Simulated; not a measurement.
## PtTe2: a failed or faulty run and its cure

System: PtTe2 (P-3m1, 3 atoms in the cell).
Method of run A: DFT, PBE, all-electron LAPW.

Text and figures count atoms from 1; the logs count them from 0 in places.

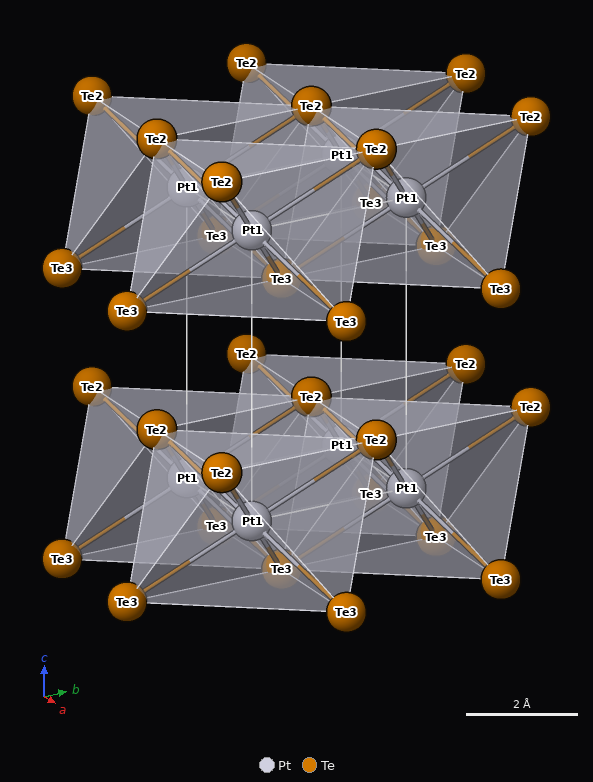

The input geometry (polyhedral view of the cell of the calculation, seen slightly off an axis; polyhedra are completed across the faces of the cell; atoms are numbered from 1 in the order of the input).

### Input, run A
```yaml
crystal:
  lattices:
    - [4.0899624096, 0.0, 0.0]
    - [-2.0449812048, 3.5420113472, 0.0]
    - [0.0, 0.0, 5.3827046313]
  atoms:
    - { symbol: Pt, position: [0.0, 0.0, 0.0] }
    - { symbol: Te, position: [0.3333333333, 0.6666666667, 0.2530028067] }
    - { symbol: Te, position: [0.6666666667, 0.3333333333, 0.7469971933] }
kpoints:
  mp_grid: { grid: [10, 10, 6] }
  band_path:
    path:
      - [0.0, 0.0, 0.0]
      - [0.5, 0.0, 0.0]
      - [0.3333333333, 0.3333333333, 0.0]
      - [0.0, 0.0, 0.0]
      - [0.0, 0.0, 0.5]
      - [0.5, 0.0, 0.5]
      - [0.3333333333, 0.3333333333, 0.5]
      - [0.0, 0.0, 0.5]
      - [0.5, 0.0, 0.5]
    npoints: 14
scf:
  occupations: { method: fermi_dirac, width: 0.05 }
  max_iter: 50
hamiltonian:
  xc: pbe
  pseudopotentials: { kind: all_electron, lapw: { basis_error: 0.001 } }
output:
  forces: true
  stress: true
  eigenvalues: true
  populations: true
```

Command:
```bash
dft run input.yaml --threads 1 --pin off --max-ram 3072MiB --backend cpu --events-out ev --progress --plain --runs-dir out
```

Hardware: 1 thread of Arm Neoverse V2, 24 GiB of memory available, shared host.

### Output (run A)
```
Error: YAML parse error: error: line 2 column 3: unknown field `lattices`, expected one of checkpoint, saddle_side, structure_sha256, lattice, periodic, space_group, setting, atoms, reduce_to_primitive, conventional_axes, supercell, defects, symmetry, host
 --> <input>:2:3
  |
1 | crystal:
2 |   lattices:
  |   ^ unknown field `lattices`, expected one of checkpoint, saddle_side, structure_sha256, lattice, periodic, space_group, setting, atoms, reduce_to_primitive, conventional_axes, supercell, defects, symmetry, host
3 |     - [4.0899624096, 0.0, 0.0]
4 |     - [-2.0449812048, 3.5420113472, 0.0]
  |
```

### What should be changed in this input?

The input was spoiled on purpose: a misspelt key (`crystal.lattice`). The program refused the input: “YAML parse error: error: line 2 column 3: unknown field `lattices`, expected one of checkpoint, saddle_side, structure_sha256, lattice, periodic, space_group, setting, atoms, reduce_to_primitive, conventional_axes, supercell, defects, symmetry, host --> <input>:2:3 | 1 | crystal: 2 | lattices: | ^ unknown field …”

A run of the same system that converges differs from this input as follows (lines with − go, lines with + come):
```diff
-  lattices:
+  lattice:
-  max_iter: 50
+  fatbands: true
+  dos: { projected: true, de: 0.2, e_range: [-14, 8] }
```

### Output, shortened to warnings, some set-up lines, iterations and results (run B)
```
Basis set: ecut = 274.5929631052538 eV, 843 PW (Γ), exchange–correlation at level 2
Symmetry: 12 space group operations
k-points: 72 of 600
Initial density: superposition of atomic densities (chi_scale 0.1, normalization cell, long waves kept (reshape's long-wave potential 0.01 eV rms))
[...]
SCF iter   1: F=—  HF=-870727.578406 eV  |F-HF|=—  |Δ(HF+E_count)|=         —  Δρ=2.28e-2  dr2=3.23e-1  ethr=3.58e-4  ⟨swp⟩=2.6  Hψ=25107  notcnv=0
SCF iter   2: F=—  HF=-870727.417441 eV  |F-HF|=—  |Δ(HF+E_count)|=   1.61e-1  Δρ=7.92e-3  dr2=6.37e-2  ethr=3.58e-4  ⟨swp⟩=3.0  Hψ=12161  notcnv=0
SCF iter   3: F=—  HF=-870727.246643 eV  |F-HF|=—  |Δ(HF+E_count)|=   1.71e-1  Δρ=2.29e-3  dr2=3.85e-3  ethr=4.30e-6  ⟨swp⟩=2.0  Hψ=20369  notcnv=0
SCF iter   4: F=—  HF=-870727.230660 eV  |F-HF|=—  |Δ(HF+E_count)|=         —  Δρ=6.84e-4  dr2=3.73e-4  ethr=4.28e-6  ⟨swp⟩=2.3  Hψ=11323  notcnv=0
SCF iter   5: F=—  HF=-870727.230540 eV  |F-HF|=—  |Δ(HF+E_count)|=   1.20e-4  Δρ=1.71e-4  dr2=1.70e-5  ethr=4.15e-7  ⟨swp⟩=2.0  Hψ=11283  notcnv=0
SCF iter   6: F=—  HF=-870727.230560 eV  |F-HF|=—  |Δ(HF+E_count)|=   1.99e-5  Δρ=3.49e-5  dr2=2.04e-6  ethr=1.88e-8  ⟨swp⟩=3.0  Hψ=11763  notcnv=0
SCF iter   7: F=—  HF=-870727.230558 eV  |F-HF|=—  |Δ(HF+E_count)|=   1.55e-6  Δρ=1.22e-5  dr2=1.05e-7  ethr=2.26e-9  ⟨swp⟩=2.1  Hψ=11296  notcnv=0
SCF iter   8: F=-870727.230559 eV  HF=-870727.230559 eV  |F-HF|=1.02e-8  |Δ(HF+E_count)|=   8.67e-8  Δρ=3.27e-6  dr2=1.40e-8  ethr=1.17e-10  ⟨swp⟩=3.0  Hψ=11759  notcnv=0
SCF 1 converged in 8 iterations: F = -870727.230559 eV  dr2 = 1.40e-8
NSCF: frozen V_eff on 113 k-points
SCF converged after 8 iterations
Free energy (F): -870727.230559 eV
Harris-Foulkes:  -870727.230559 eV  (|F-HF|=1.02e-8)
Internal energy: -870727.220930 eV  (E = F + TS)
E sigma→0 (E₀):  -870727.225744 eV
Entropy (-TS):   -0.009629 eV (-3.210 meV/atom)
Fermi energy:    15.435478 eV
--- Per-component energies (eV) ---
  E_band       = -5935.687708
  E_kinetic    = 959399.333464
  E_xc         = -19276.800471
  E_electrostatic = -1810849.753923  (all electrons and nuclei)
  E_smearing   = -0.009629  (= −TS)
  E_closure    = 0.000000  (closes the sum)
  E_atoms      = -870713.689406  (free atoms, spherical and without spin; not in F)
  Σ components = -870727.230559   (vs F -870727.230559, Δ=0.00e0)
  Basis errors (estimates in eV, not in F): energy 4.3e-4 per atom: plane waves 3.8e-4 (2.1e-4 summed), levels above the bands 6.1e-71, relativity 3.1e-8, radial functions 4.6e-5, core shells 1.3e-7; eigenvalues (radial functions only) 1.3e-6; not estimated: angular momenta, meshes, grids; target …
--- Forces (eV/Å), atoms counted from 1 ---
  atom   1  Pt     0.00000000    -0.00000000     0.00000000
  atom   2  Te     0.00000000     0.00000000    -0.00217304
  atom   3  Te     0.00000000    -0.00000000     0.00217304
  max |Σ_I F_I| component: 4.63e-18 eV/Å
--- Stress (GPa, compression-positive) ---
        0.001957      -0.000000      -0.000000
       -0.000000       0.001957       0.000000
       -0.000000       0.000000      -0.016753
  P = ⅓ Tr σ = -0.0043 GPa (-0.043 kbar)
--- Löwdin populations: 3 sites ---
  site symbol       q [e]
     0     Pt     77.7502
     1     Te     52.0041
     2     Te     52.0041
  spilling = 0.001327 (of n_electrons = 182.000000)
```

### The two runs side by side

| quantity | run A | run B |
| --- | --- | --- |
| outcome | refused | converged |
| free energy per atom (eV) | – | −290242.4102 |
| pressure (GPa) | – | 0.00 |
| volume per atom (Å³) | – | 25.99 |
| largest force (eV/Å) | – | 0.002 |
| SCF iterations | – | 8 |
| irreducible k-points | – | 72 |
| plane waves at Γ | – | 843 |

Notes on run B: Spin–orbit coupling is left out, which matters for Pt.
